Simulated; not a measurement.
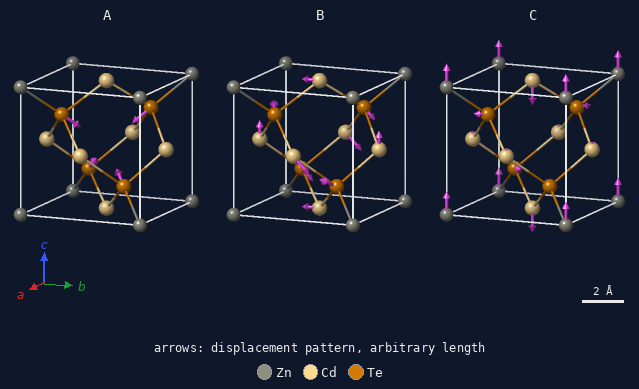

Three optical modes of solid ZnCd₃Te₄ (a generated structure) at the zone centre, in no order (one member of each degenerate set). The pink arrows give the relative displacements of the atoms. Style: ball-and-stick. Shown: the cell of the calculation, slightly off an axis.

Theory: DFT PBE, scalar-relativistic, plane waves, PAW. Set-up: plane-wave cutoff 420 eV; k-point mesh 4 × 4 × 4; occupations fixed; no spin polarisation.

Frequencies are those without the non-analytic (LO–TO) term.

Order them from the lowest to the highest frequency (imaginary ones first).

C (43 cm⁻¹), A (122 cm⁻¹), B (140 cm⁻¹). C, T₂: It mainly bends the Te–Zn, Cd–Te bonds; the kinetic energy is shared as Te 40 %, Cd 39 %, Zn 21 %. A, A₁: The Zn and Cd atoms stay at rest; atoms of one kind move against one another, with no net shift of their sublattice; it stretches short Te–Zn bonds (2.70 Å). B, T₁: The Zn atoms stay at rest; atoms of one kind move against one another, with no net shift of any sublattice; of the bonds it mainly stretches Cd–Te, some lengthening while others shorten; the kinetic energy is shared as Te 61 %, Cd 39 %.

The PBE phonon run behind this took 24 min on one thread of Intel Xeon at 2.7 GHz, with a peak memory of 1.9 GiB. The command was `dft run input.yaml --threads 1 --pin off --max-ram 2560MiB --backend cpu --events-out ev --progress --plain --runs-dir out`. The host was shared with other jobs. The program was a development build.
